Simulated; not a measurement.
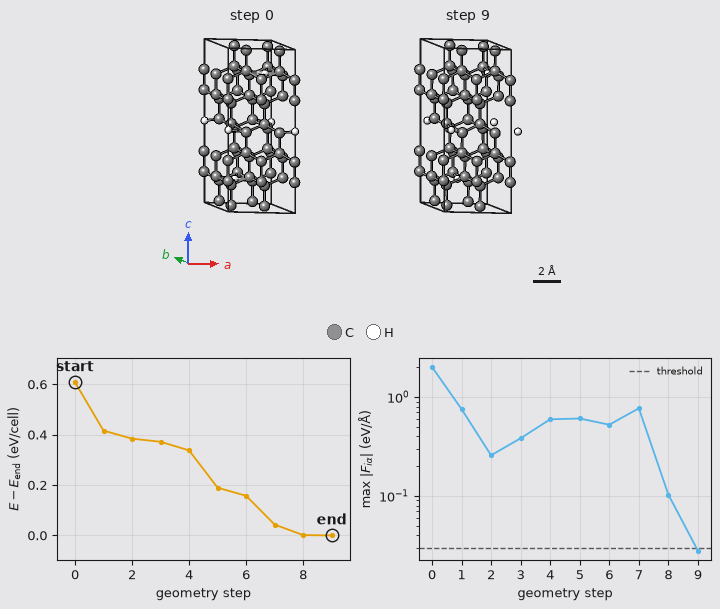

First and last geometry of a relaxation of a defect cell of composition HC$_{16}$ (cell charge +1), with the history of the run. The picture is a ball-and-stick view of the larger cell on standard axes (3 times the calculation's cell) (origin shifted), seen slightly off an axis.

It is an interstitial H in diamond C. The run was meant to prepare an end point of a later path (interstitial hop) calculation, from a guessed geometry; whether the relaxed structure still is that end point isn't judged here.

Computed with DFT r2SCAN-D3(BJ), scalar-relativistic, plane waves, PAW. Set-up: plane-wave cutoff 500 eV; k-point mesh 3 × 3 × 3; occupations gaussian; smearing width 0.02 eV; no spin polarisation; atoms relaxed in a fixed cell; force threshold 0.03 eV/Å; at most 60 steps.

**Did the run converge, and what did it change?**

It converged. The H atom moves most: 0.52 Å along +a. By element the largest moves are H 0.52 Å, C 0.15 Å. The lattice vectors keep their values. Some distances before and after: C–H 1.514 → 2.004 Å, C–C 1.546 → 1.852 Å, C–H 1.454 → 1.155 Å, C–H 1.467 → 1.648 Å. Bond angles that change, for instance: C–C–C 109.5° → 101.5°, C–C–C 109.5° → 102.6°, C–C–C 109.5° → 115.7°. The energy falls by 0.608 eV per cell of the calculation in 9 geometry steps. Largest force component: 2 eV/Å at the start, 0.028 eV/Å at the end. The run took 49 s on 2 threads of Intel(R) Xeon(R) Platinum 8488C (Sapphire Rapids), on a shared host, peak memory 0.65 GiB.

Limits of the set-up: the periodic images lie only 5.0 Å apart, so the values are limited by the cell's size; the cell is charged, on a uniform background, and energies carry no finite-size correction.
